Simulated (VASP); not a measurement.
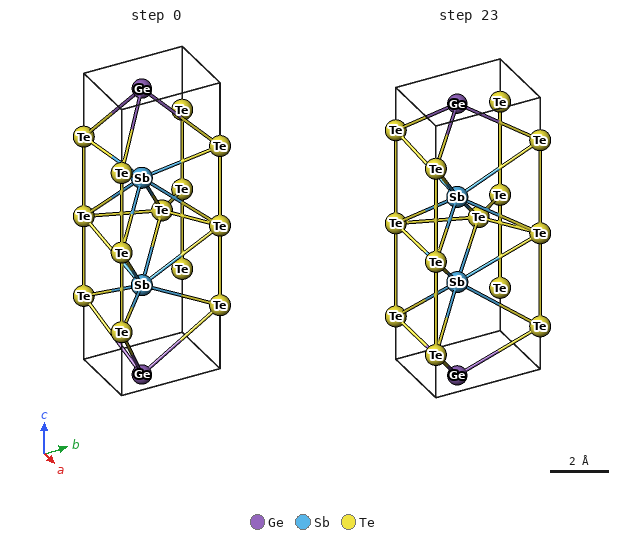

The structure of a crystal of GeSb$_{2}$Te$_{4}$ (a generated structure, set up in P-6m2) before (left) and after (right) a relaxation, at one scale.

The picture is a ball-and-stick view of the cell of the calculation, seen slightly off an axis.

The run lets cell and atoms move.

All numbers below come from Kohn-Sham DFT of a periodic cell, PBE, VASP PAW PBE potentials, recommended (VASP 6.6.1).

Input
```
ALGO = Fast
EDIFF = 1E-4
EDIFFG = -0.08
ENCUT = 520
GGA = PE
IBRION = 2
ISIF = 3
ISMEAR = 0
LASPH = True
LCHARG = False
LREAL = False
LWAVE = False
NELM = 60
NSW = 24
PREC = Normal
SIGMA = 0.15
```

Launched with:
```bash
cat potpaw_PBE.64/Ge_d/POTCAR potpaw_PBE.64/Sb/POTCAR potpaw_PBE.64/Te/POTCAR > POTCAR
mpirun -np 1 vasp_std > vasp.out
```

Q: Describe what moved and what it gained.

A: The relaxation stopped without meeting its thresholds, so the last structure isn't shown to be converged. The energy falls by 1.958 eV per cell of the calculation in 23 geometry steps. The largest force component goes from 2.2 to 0.36 eV/Å. The pressure goes from 8.33 to 0.16 GPa. The largest moves relative to the cell, 0.63 Å, are those of Te atoms. Largest moves by element: Te 0.63 Å, Sb 0.30 Å. Ge stays in place. The volume changes by +6.8 %, with a = b 4.873 → 5.166 Å (+6.0 %), c 10.282 → 9.771 Å (−5.0 %). Near-neighbour distances that change, for instance: Te–Te 4.556 → 3.076 Å, Sb–Te 2.964 → 3.492 Å, Te–Te 2.863 → 3.347 Å, Ge–Te 3.620 → 3.356 Å. Among the angles between lasting bonds that change: Te–Sb–Te 111.1° → 125.6°, Te–Sb–Te 91.1° → 100.8°. The space group stays P-6m2 (No. 187).

The PBE cell relaxation behind this (7 atoms in its input) lasted 3.7 min of wall time on one MPI rank of Intel Xeon 6975P-C (Granite Rapids). The host was shared with other jobs, which can slow a run.
